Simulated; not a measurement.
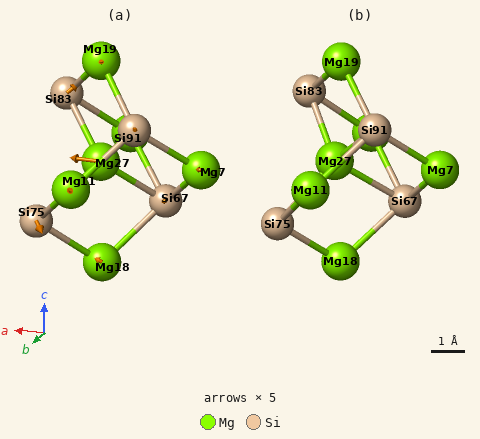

The structure of a defect cell of composition Mg₆₃Si₃₂ (cell charge −2) before (left) and after (right) a relaxation, at one scale. The orange arrows give the displacements, 5 times their true length.

Style: ball-and-stick. Shown: the atoms within 4.2 Å of the atom that moves most (axes of the cell of the calculation (origin shifted)), from a free direction.

All numbers below come from an electronic-structure code, DFT, PBEsol, PAW, plane waves. (plane-wave cutoff 420 eV; k-point mesh 1 × 1 × 1; mesh shifted by (0.25, 0.25, 0.25); no spin polarisation; atoms relaxed in a fixed cell; force threshold 0.03 eV/Å; at most 80 steps)

**Describe what moved and what it gained.**

After 3 geometry steps the energy has fallen by 0.632 eV per cell of the calculation. Largest force component: 0.64 eV/Å at the start, 0.0081 eV/Å at the end. The largest moves, 0.21 Å, are those of Mg atoms. By element the largest moves are Mg 0.21 Å, Si 0.12 Å. The cell doesn't change. Some distances before and after: Mg–Si 2.700 → 2.832 Å, Mg–Si 2.772 → 2.673 Å, Mg–Si 2.732 → 2.829 Å, Mg–Si 2.752 → 2.678 Å. Among the angles between lasting bonds that change: Si–Mg–Si 109.8° → 121.1°, Si–Mg–Si 109.6° → 103.0°.

Limits of the set-up: the cell is charged, on a uniform background, and energies carry no finite-size correction.

Run time: the PBEsol relaxation behind this (95 atoms in its input) took 4.2 s of wall time on one NVIDIA GB200 GPU, with 8 threads of Arm Neoverse V2. Command: `dft run in.yaml --threads 8 --pin off --max-ram 118750MiB --runs-dir r --events-out ev --progress --plain --backend cuda --devices 0, --max-vram 170GiB`. The host was shared, and the program was a development build.
